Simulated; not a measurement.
## Mending a single-point calculation on LuBi

System: LuBi (4 atoms in the cell).
Method of run 1: DFT, PBE, plane waves, PAW, no spin polarisation.

The structure was built on a prototype by a generator. Some settings of this run were made unusual or wrong on purpose. The geometry comes from this level: r2SCAN. Text and figures count atoms from 1; the logs count them from 0 in places.

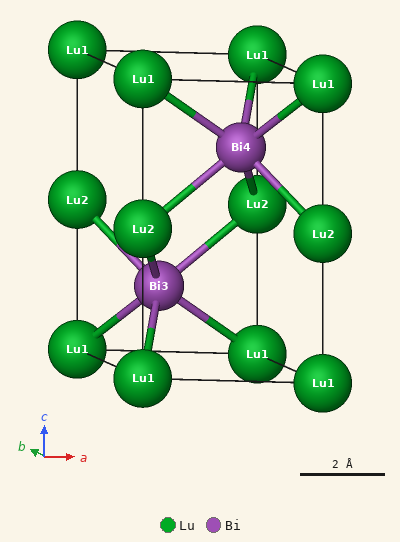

Figure 1. The structure (ball-and-stick view of the cell of the calculation, seen slightly off an axis; atoms are numbered from 1 in the order of the input).

### Input, run 1
```yaml
crystal:
  lattice:
    - [4.3901144802, 0.0, 0.0]
    - [-2.1950572401, 3.8019506654, 0.0]
    - [0.0, 0.0, 7.323156224]
  atoms:
    - { symbol: Lu, position: [0.0, 0.0, 0.0] }
    - { symbol: Lu, position: [0.0, 0.0, 0.5] }
    - { symbol: Bi, position: [0.3333333333, 0.6666666667, 0.25] }
    - { symbol: Bi, position: [0.6666666667, 0.3333333333, 0.75] }
kpoints:
  mp_grid: { grid: [2, 4, 6] }
hamiltonian:
  xc: pbe
scf:
  occupations: { method: fermi_dirac, width: 0.02 }
  n_extra_bands: 5
output:
  forces: true
  stress: true
  eigenvalues: true
```

Command:
```bash
dft run input.yaml --threads 4 --pin off --max-ram 3686MiB --backend cpu --events-out ev --progress --plain --runs-dir out
```

Hardware: 4 threads of an x86-64 CPU, shared host.

### Output, shortened to warnings, some set-up lines, iterations and results (run 1)
```
Warning: crystal.symmetry: narrowed to the stabiliser of the k-point mesh — unitary ops 24 → 8; excluded 16 operations that carry a point of the 2×4×6 mesh (shift [0, 0, 0]) off the mesh (the run samples exactly the mesh kpoints.mp_grid names, as under crystal.symmetry.detect: false, and its converged state has the mesh's symmetry, not the crystal's; ε∞, the Born charges and the force constants …
Basis set: ecut = 420 eV, 2419 PW (Γ), exchange–correlation on 60×60×100 points (8 copies of the dense FFT grid, shifted against one another)
Symmetry: 8 space group operations
k-points: 20 of 48
Initial density: superposition of atomic densities (neutral atoms: chi_scale 0, normalization atom), corrected by the library's trained network
[...]
SCF iter   1: F=—  HF=-54260.287345 eV  |F-HF|=—  |Δ(HF+E_count)|=         —  Δρ=3.49e-3  dr2=2.07e-2  ethr=1.77e-3  ⟨swp⟩=7.5  Hψ=3893  notcnv=0
SCF iter   2: F=—  HF=-54260.278716 eV  |F-HF|=—  |Δ(HF+E_count)|=   8.63e-3  Δρ=1.11e-3  dr2=1.48e-3  ethr=2.58e-5  ⟨swp⟩=4.0  Hψ=2264  notcnv=0  defer=12
SCF iter   3: F=—  HF=-54260.280322 eV  |F-HF|=—  |Δ(HF+E_count)|=   1.61e-3  Δρ=9.44e-4  dr2=8.31e-4  ethr=1.85e-6  ⟨swp⟩=3.0  Hψ=2267  notcnv=0  defer=12
SCF iter   4: F=—  HF=-54260.279449 eV  |F-HF|=—  |Δ(HF+E_count)|=   8.73e-4  Δρ=5.95e-4  dr2=3.30e-4  ethr=1.04e-6  ⟨swp⟩=3.1  Hψ=2386  notcnv=0  defer=12
SCF iter   5: F=—  HF=-54260.279210 eV  |F-HF|=—  |Δ(HF+E_count)|=   2.39e-4  Δρ=1.17e-4  dr2=1.32e-5  ethr=4.13e-7  ⟨swp⟩=2.1  Hψ=1944  notcnv=0  defer=12
SCF iter   6: F=—  HF=-54260.279220 eV  |F-HF|=—  |Δ(HF+E_count)|=   9.34e-6  Δρ=3.56e-5  dr2=1.20e-6  ethr=1.65e-8  ⟨swp⟩=2.0  Hψ=1726  notcnv=0  defer=12
SCF iter   7: F=-54260.279220 eV  HF=-54260.279220 eV  |F-HF|=1.95e-9  |Δ(HF+E_count)|=   3.19e-8  Δρ=6.48e-6  dr2=6.01e-8  ethr=1.25e-10  ⟨swp⟩=10.6  Hψ=6947  notcnv=0
SCF 1 converged in 7 iterations: F = -54260.279220 eV  dr2 = 6.01e-8
SCF converged after 7 iterations
Free energy (F): -54260.279220 eV
Harris-Foulkes:  -54260.279220 eV  (|F-HF|=1.95e-9)
Internal energy: -54260.275554 eV  (E = F + TS)
E sigma→0 (E₀):  -54260.277387 eV
Entropy (-TS):   -0.003666 eV (-0.916 meV/atom)
Fermi energy:    12.189921 eV
--- Per-component energies (eV) ---
  E_band       = -234.979316
  E_kinetic    = 1445.276103
  E_local      = -17491.356333  (includes V_loc(G=0)·N_el)
  E_nonlocal   = 2267.287761
  E_hartree    = 7107.444690
  E_xc         = -737.878211
  E_vxc        = -804.454533  (∫ρ·V_xc dr)
  E_paw        = -36075.967503  (= ΣΔE_a)
  E_vpaw       = 133.362076  (= ΣTr[D̂ρ^β])
  E_aug_tail   = -0.000798  (compensation charges beyond the density's cutoff)
  E_ewald      = -10775.081262
  E_smearing   = -0.003666  (= −TS)
  E_closure    = -0.000000  (closes the sum)
  Σ components = -54260.279220   (vs F -54260.279220, Δ=0.00e0)
--- Forces (eV/Å), atoms counted from 1 ---
  atom   1  Lu     0.00000000     0.00000000     0.00000000
  atom   2  Lu     0.00000000     0.00000000     0.00000000
  atom   3  Bi    -0.00000000    -0.02461797     0.00000000
  atom   4  Bi     0.00000000     0.02461797     0.00000000
  max |Σ_I F_I| component: 3.47e-18 eV/Å
--- Stress (GPa, compression-positive) ---
        3.585163       0.000000      -0.000000
        0.000000      -0.491841       0.000000
       -0.000000       0.000000      -0.137365
  P = ⅓ Tr σ = 0.9853 GPa (9.853 kbar)
```

Question: What should be changed in this input?

Answer: Some settings of this run were drawn to be unusual or wrong. It converged; results that depend on the unusual settings are not reference values. The program warns: the k-point mesh lowers the symmetry that the run can use.

A run of the same system that converges differs from this input as follows (lines with − go, lines with + come):
```diff
-  mp_grid: { grid: [2, 4, 6] }
+  mp_grid: { grid: [6, 6, 2] }
```

### Output, shortened to warnings, some set-up lines, iterations and results (run 2)
```
Basis set: ecut = 420 eV, 2419 PW (Γ), exchange–correlation on 60×60×100 points (8 copies of the dense FFT grid, shifted against one another)
Symmetry: 24 space group operations
k-points: 14 of 72
Initial density: superposition of atomic densities (neutral atoms: chi_scale 0, normalization atom), corrected by the library's trained network
[...]
SCF iter   1: F=—  HF=-54260.742331 eV  |F-HF|=—  |Δ(HF+E_count)|=         —  Δρ=1.69e-3  dr2=3.09e-3  ethr=1.77e-3  ⟨swp⟩=7.1  Hψ=2704  notcnv=0
SCF iter   2: F=—  HF=-54260.738099 eV  |F-HF|=—  |Δ(HF+E_count)|=   4.23e-3  Δρ=9.16e-4  dr2=6.56e-4  ethr=3.86e-6  ⟨swp⟩=3.4  Hψ=2002  notcnv=0  defer=11
SCF iter   3: F=—  HF=-54260.738731 eV  |F-HF|=—  |Δ(HF+E_count)|=   6.31e-4  Δρ=8.71e-4  dr2=6.25e-4  ethr=8.19e-7  ⟨swp⟩=3.0  Hψ=1720  notcnv=0  defer=11
SCF iter   4: F=—  HF=-54260.737875 eV  |F-HF|=—  |Δ(HF+E_count)|=   8.56e-4  Δρ=1.43e-4  dr2=1.80e-5  ethr=7.82e-7  ⟨swp⟩=3.0  Hψ=1461  notcnv=0  defer=11
SCF iter   5: F=—  HF=-54260.737883 eV  |F-HF|=—  |Δ(HF+E_count)|=   7.89e-6  Δρ=3.74e-5  dr2=1.29e-6  ethr=2.26e-8  ⟨swp⟩=2.7  Hψ=1253  notcnv=0  defer=11
SCF iter   6: F=—  HF=-54260.737884 eV  |F-HF|=—  |Δ(HF+E_count)|=   1.09e-6  Δρ=1.15e-5  dr2=1.91e-7  ethr=1.61e-9  ⟨swp⟩=2.0  Hψ=1164  notcnv=0  defer=11
SCF iter   7: F=-54260.737884 eV  HF=-54260.737884 eV  |F-HF|=6.43e-9  |Δ(HF+E_count)|=   1.79e-8  Δρ=3.17e-6  dr2=9.00e-9  ethr=1.25e-10  ⟨swp⟩=11.1  Hψ=4065  notcnv=0
SCF 1 converged in 7 iterations: F = -54260.737884 eV  dr2 = 9.00e-9
SCF converged after 7 iterations
Free energy (F): -54260.737884 eV
Harris-Foulkes:  -54260.737884 eV  (|F-HF|=6.43e-9)
Internal energy: -54260.732962 eV  (E = F + TS)
E sigma→0 (E₀):  -54260.735423 eV
Entropy (-TS):   -0.004921 eV (-1.230 meV/atom)
Fermi energy:    12.241889 eV
--- Per-component energies (eV) ---
  E_band       = -237.119285
  E_kinetic    = 1444.185463
  E_local      = -17489.403594  (includes V_loc(G=0)·N_el)
  E_nonlocal   = 2267.569441
  E_hartree    = 7105.771824
  E_xc         = -737.886844
  E_vxc        = -804.435496  (∫ρ·V_xc dr)
  E_paw        = -36075.887194  (= ΣΔE_a)
  E_vpaw       = 133.428328  (= ΣTr[D̂ρ^β])
  E_aug_tail   = -0.000797  (compensation charges beyond the density's cutoff)
  E_ewald      = -10775.081262
  E_smearing   = -0.004921  (= −TS)
  E_closure    = 0.000000  (closes the sum)
  Σ components = -54260.737884   (vs F -54260.737884, Δ=0.00e0)
--- Forces (eV/Å), atoms counted from 1 ---
  atom   1  Lu     0.00000000     0.00000000     0.00000000
  atom   2  Lu     0.00000000     0.00000000     0.00000000
  atom   3  Bi     0.00000000    -0.00000000     0.00000000
  atom   4  Bi    -0.00000000     0.00000000     0.00000000
  max |Σ_I F_I| component: 1.16e-18 eV/Å
--- Stress (GPa, compression-positive) ---
        0.817185       0.000000      -0.000000
       -0.000000       0.817185      -0.000000
       -0.000000      -0.000000       0.936363
  P = ⅓ Tr σ = 0.8569 GPa (8.569 kbar)
```

### The two runs side by side

```csv
quantity,run 1,run 2
outcome,converged,converged
free energy per atom (eV),−13565.0698,−13565.1845
"energy per atom, smearing taken to zero (eV)",−13565.0693,−13565.1839
gap on the mesh (eV),0.00,0.00
pressure (GPa),0.99,0.86
largest force (eV/Å),0.025,0.000
SCF iterations,7,7
irreducible k-points,20,14
plane waves at Γ,2419,2419
wall time (shared host),3.4 s,2.4 s
```

The free energy of run 2 is 114.7 meV per atom lower, which measures how much it depends on this numerical setting. The largest force goes from 0.025 to 0.000 eV/Å. The number of SCF iterations is the same. The irreducible k-points go from 20 to 14.

Notes on run 2: Spin–orbit coupling is left out, which matters for Bi.
